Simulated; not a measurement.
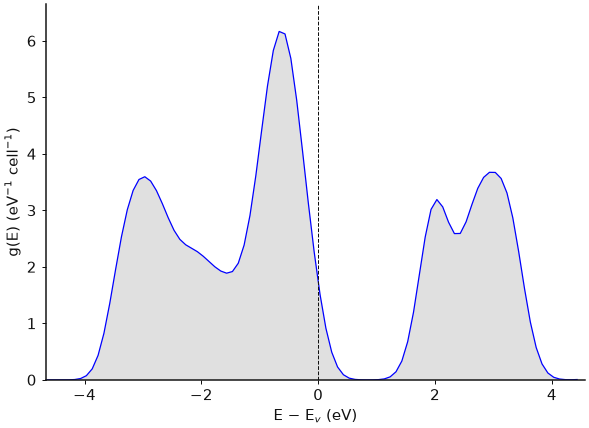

Density of states. Energies are counted from the top of the valence band. The DOS curve is built from the levels of the k mesh with Gaussians 0.55 eV wide, which also blur the band edges; ripples of that width can come from the mesh.

Input of the run:

```
crystal:
  lattice:
    - [4.276705241, 0.0, 0.0]
    - [-2.1383526205, 3.7037353832, 0.0]
    - [0.0, 0.0, 31.3165873624]
  atoms:
    - { symbol: Bi, position: [0.3333333333, 0.6666666667, 0.2918910776] }
    - { symbol: Te, position: [0.6666666667, 0.3333333333, 0.3497120477] }
    - { symbol: I, position: [0.6666666667, 0.3333333333, 0.2205597819] }
  periodic: [true, true, false]
kpoints:
  mp_grid: { grid: [12, 12, 1] }
  band_path:
    path:
      - [0, 0, 0]
      - [0.5, 0, 0]
      - [0.3333333333333, 0.3333333333333, 0]
      - [0, 0, 0]
    npoints: 10
hamiltonian:
  xc: pbe
scf:
  occupations: { method: fermi_dirac, width: 0.02 }
  n_extra_bands: 4
output:
  forces: true
  stress: true
  eigenvalues: true
```

System: a single layer of BiTeI, 3 atoms in the cell, relaxed with r2SCAN.

Method: PBE, built-in PAW set, no spin polarisation, no spin-orbit coupling, 12×12×1 k mesh, 420 eV cutoff.

Q: Is there a gap at the Fermi level, and how wide?

A: There is a gap; over the k points computed it is 1.65 eV (indirect; the smallest direct gap on the k mesh is 2.06 eV).

Q: Where is the tallest peak of the filled states in the window?

A: Within the window shown, the tallest peak of the filled states lies 0.7 eV under the valence-band top, at about 6.2 states per eV and cell.

Spin-orbit coupling is left out, which matters for Bi, I and Te. The sheet was built from a prototype and needn't be a known or stable phase.

The PBE band structure behind this (3 atoms in its input) needed 8.9 s of wall time on 4 threads of Intel Xeon Platinum 8488C (Sapphire Rapids). Launch command: `dft run input.yaml --threads 4 --pin off --max-ram 5529MiB --backend cpu --events-out ev --progress --plain --runs-dir out`. The host was shared, so the time is rough. The program was a development build.
